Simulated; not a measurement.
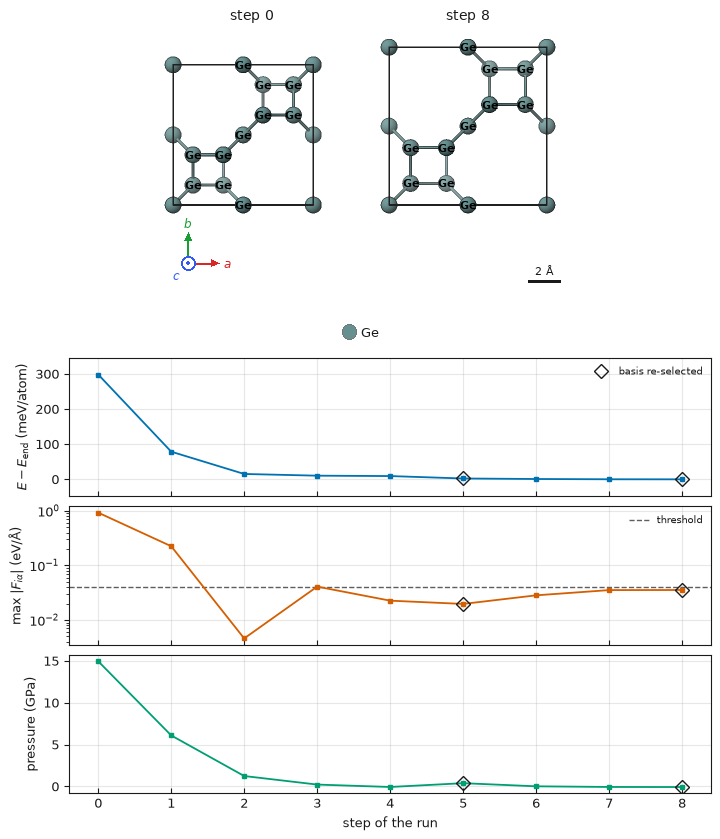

First and last geometry of a relaxation of crystalline Ge (a generated structure, set up in I4_122) (coarse preliminary run), with the history of the run. The picture is a ball-and-stick view of the conventional cell (2 times the calculation's cell), seen along the c axis. Lengths and directions refer to the drawn axes.

The calculation used DFT PBE, scalar-relativistic, plane waves, PAW.

The input:
```yaml
crystal:
  lattice:
    - [-4.4217645, 4.4217645, 2.60865693]
    - [4.4217645, -4.4217645, 2.60865693]
    - [4.4217645, 4.4217645, -2.60865693]
  atoms:
    - { symbol: Ge, position: [0.78413379, 0.78413379, 0.0] }
    - { symbol: Ge, position: [0.53413379, 0.03413379, 0.5] }
    - { symbol: Ge, position: [0.64157299, 0.64157299, 0.28314599] }
    - { symbol: Ge, position: [0.35842701, 0.35842701, 0.71685401] }
    - { symbol: Ge, position: [0.39157299, 0.60842701, 0.5] }
    - { symbol: Ge, position: [0.10842701, 0.89157299, 0.5] }
    - { symbol: Ge, position: [0.21586621, 0.21586621, 0.0] }
    - { symbol: Ge, position: [0.96586621, 0.46586621, 0.5] }
basis:
  ecutwfc: 420
kpoints:
  mp_grid: { grid: [4, 4, 4] }
hamiltonian:
  xc: pbe
scf:
  occupations: { method: gaussian, width: 0.1 }
  lower_state_search: "off"
output:
  forces: true
  stress: true
  eigenvalues: true
relax:
  adjacent_minimum: "off"
  f_tol: 0.04
  max_steps: 70
  cell: { stress_tol: 0.4 }
```

Command:
```bash
dft run input.yaml --threads 1 --pin off --max-ram 2560MiB --backend cpu --events-out ev --progress --plain --runs-dir out
```

Q: Did the run converge, and what did it change?

A: It converged. Over 6 accepted moves (8 points after the start) the energy falls by 298 meV per atom. Largest force component: 0.93 eV/Å at the start, 0.035 eV/Å at the end. The pressure goes from 14.96 to −0.07 GPa. At 2 points the geometry stayed and the basis and grid were re-selected for the new cell (energy shift of 6.9 meV per atom at most each time). The largest moves relative to the cell, 0.070 Å, are those of Ge3, Ge4, Ge5 and Ge6. Ge4 goes along [1 1 0]. The volume changes by +35.5 %, with a = b 8.844 → 9.954 Å (+12.6 %), c 5.217 → 5.579 Å (+6.9 %). Some distances before and after: Ge3–Ge5 2.319 → 2.653 Å, Ge1–Ge3 2.309 → 2.503 Å, Ge1–Ge7 2.252 → 2.375 Å. Among the angles between lasting bonds that change: Ge5–Ge4–Ge6 108.4° → 106.0°, Ge1–Ge4–Ge5 95.0° → 97.2°. The space group stays I4_122 (No. 98). The run took 5.2 min on 1 thread of Arm Neoverse N1, with other jobs on the host, peak memory 0.61 GiB.
